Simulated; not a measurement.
## Mending a single-point calculation on HfO2

System: HfO2 (Fm-3m, 3 atoms in the cell).
Method of run 1: DFT, PBE, plane waves, PAW.

The structure was made by a generator, so it may or may not be a known phase. Text and figures count atoms from 1; the logs count them from 0 in places.

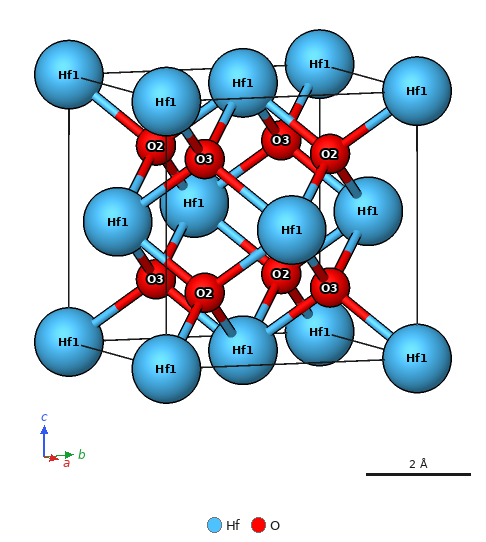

Fig. 1: The structure (ball-and-stick view of the cell 4 times as large as that of the calculation, set on its symmetry axes, seen slightly off an axis; atoms are numbered from 1 in the order of the input). An atom can appear more than once, as a periodic image. Near neighbours in the periodic cell (some may lie outside the picture): Hf has 8 O at 2.25 Å; O has 4 Hf at 2.25 Å.

The input, run 1:
```yaml
crystal:
  lattice:
    - [0.0, 2.5988204737, 2.5988204737]
    - [2.5988204737, 0.0, 2.5988204737]
    - [2.5988204737, 2.5988204737, 0.0]
  atoms:
    - { symbol: Hf, position: [0.0, 0.0, 0.0] }
    - { symbol: O, position: [0.75, 0.75, 0.75] }
    - { symbol: O, position: [0.25, 0.25, 0.25] }
basis:
  ecutwfc: 420
  ENCUT: 0.3
kpoints:
  mp_grid: { grid: [8, 8, 8] }
hamiltonian:
  xc: pbe
scf:
  occupations: { method: gaussian, width: 0.02 }
  max_iter: 50
output:
  forces: true
  eigenvalues: true
  stress: true
```

Launched with:
```bash
dft run input.yaml --threads 1 --pin off --max-ram 2560MiB --backend cpu --events-out ev --progress --plain --runs-dir out
```

Hardware: 1 thread of Arm Neoverse N1, 60 GiB of memory available, shared host.

Output (run 1):
```
Error: YAML parse error: error: line 12 column 3: unknown field `ENCUT`, expected one of ecutwfc, ecutrho_ratio, smooth_cutoff_half_width, xc_grid, low_memory, fft_grid_basis, precision, gaussian, splines
  --> <input>:12:3
   |
10 | basis:
11 |   ecutwfc: 420
12 |   ENCUT: 0.3
   |   ^ unknown field `ENCUT`, expected one of ecutwfc, ecutrho_ratio, smooth_cutoff_half_width, xc_grid, low_memory, fft_grid_basis, precision, gaussian, splines
13 | kpoints:
14 |   mp_grid: { grid: [8, 8, 8] }
   |
```

### What went wrong, and how is the input to be mended?

This input holds a deliberate fault: a keyword of another program (`basis.ENCUT`). The program refused the input: “YAML parse error: error: line 12 column 3: unknown field `ENCUT`, expected one of ecutwfc, ecutrho_ratio, smooth_cutoff_half_width, xc_grid, low_memory, fft_grid_basis, precision, gaussian, splines --> <input>:12:3 | 10 | basis: 11 | ecutwfc: 420 12 | ENCUT: 0.3 | ^ unknown field `ENCUT`, expected one of ecutwfc, …”

A run of the same system that converges differs from this input as follows (lines with − go, lines with + come):
```diff
-  ENCUT: 0.3
-  max_iter: 50
```

Output, shortened to warnings, some set-up lines, iterations and results (run 2):
```
Basis set: ecut = 420 eV, 701 PW (Γ), exchange–correlation on 50×50×50 points (8 copies of the dense FFT grid, shifted against one another)
Symmetry: 48 space group operations
k-points: 29 of 512
Initial density: superposition of atomic densities (neutral atoms: chi_scale 0, normalization atom), corrected by the library's trained network
[...]
SCF iter   1: F=—  HF=-16861.326430 eV  |F-HF|=—  |Δ(HF+E_count)|=         —  Δρ=2.42e-3  dr2=1.57e-3  ethr=1.77e-3  ⟨swp⟩=4.9  Hψ=2452  notcnv=0
SCF iter   2: F=—  HF=-16861.327418 eV  |F-HF|=—  |Δ(HF+E_count)|=   9.89e-4  Δρ=1.99e-3  dr2=1.10e-3  ethr=4.12e-6  ⟨swp⟩=2.0  Hψ=1517  notcnv=0
SCF iter   3: F=—  HF=-16861.327198 eV  |F-HF|=—  |Δ(HF+E_count)|=   2.20e-4  Δρ=6.42e-4  dr2=4.95e-5  ethr=2.91e-6  ⟨swp⟩=2.6  Hψ=1137  notcnv=0
SCF iter   4: F=—  HF=-16861.327455 eV  |F-HF|=—  |Δ(HF+E_count)|=   2.57e-4  Δρ=1.88e-4  dr2=1.05e-5  ethr=1.30e-7  ⟨swp⟩=2.0  Hψ=1236  notcnv=0
SCF iter   5: F=—  HF=-16861.327451 eV  |F-HF|=—  |Δ(HF+E_count)|=   3.96e-6  Δρ=6.98e-5  dr2=1.13e-6  ethr=2.76e-8  ⟨swp⟩=2.0  Hψ=1149  notcnv=0
SCF iter   6: F=—  HF=-16861.327451 eV  |F-HF|=—  |Δ(HF+E_count)|=   2.18e-7  Δρ=3.85e-5  dr2=2.96e-7  ethr=2.98e-9  ⟨swp⟩=2.0  Hψ=999  notcnv=0
SCF iter   7: F=-16861.327450 eV  HF=-16861.327451 eV  |F-HF|=7.14e-8  |Δ(HF+E_count)|=   7.05e-8  Δρ=1.75e-5  dr2=8.18e-8  ethr=2.63e-10  ⟨swp⟩=5.7  Hψ=3036  notcnv=0
SCF 1 converged in 7 iterations: F = -16861.327450 eV  dr2 = 8.18e-8
SCF converged after 7 iterations
Free energy (F): -16861.327450 eV
Harris-Foulkes:  -16861.327451 eV  (|F-HF|=7.14e-8)
Internal energy: -16861.327450 eV  (E = F + TS)
E sigma→0 (E₀):  -16861.327450 eV
Fermi energy:    16.387095 eV
--- Per-component energies (eV) ---
  E_band       = -6.626805
  E_kinetic    = 765.586846
  E_local      = -5948.725686  (includes V_loc(G=0)·N_el)
  E_nonlocal   = -1148.178351
  E_hartree    = 2709.742372
  E_xc         = -446.156271
  E_vxc        = -452.673752  (∫ρ·V_xc dr)
  E_paw        = -7241.201949  (= ΣΔE_a)
  E_vpaw       = 1357.892977  (= ΣTr[D̂ρ^β])
  E_aug_tail   = 0.004919  (compensation charges beyond the density's cutoff)
  E_ewald      = -5552.399331
  E_smearing   = -0.000000  (= −TS)
  E_closure    = -0.000000  (closes the sum)
  Σ components = -16861.327450   (vs F -16861.327450, Δ=0.00e0)
--- Forces (eV/Å), atoms counted from 1 ---
  atom   1  Hf    -0.00000000     0.00000000    -0.00000000
  atom   2  O      0.00000000     0.00000000    -0.00000000
  atom   3  O     -0.00000000    -0.00000000     0.00000000
  max |Σ_I F_I| component: 2.31e-18 eV/Å
--- Stress (GPa, compression-positive) ---
      -12.680716       0.000000      -0.000000
        0.000000     -12.680716       0.000000
       -0.000000       0.000000     -12.680716
  P = ⅓ Tr σ = -12.6807 GPa (-126.807 kbar)
```

The two runs side by side:

```tsv
quantity	run 1	run 2
outcome	refused	converged
free energy per atom (eV)	–	−5620.4425
gap on the mesh (eV)	–	3.60
pressure (GPa)	–	−12.68
volume per atom (Å³)	–	11.70
largest force (eV/Å)	–	0.000
SCF iterations	–	7
irreducible k-points	–	29
plane waves at Γ	–	701
```

Notes on run 2: Spin–orbit coupling is left out, which matters for Hf. The cell is under a tension of 12.7 GPa at this level, so it is not at its equilibrium volume.
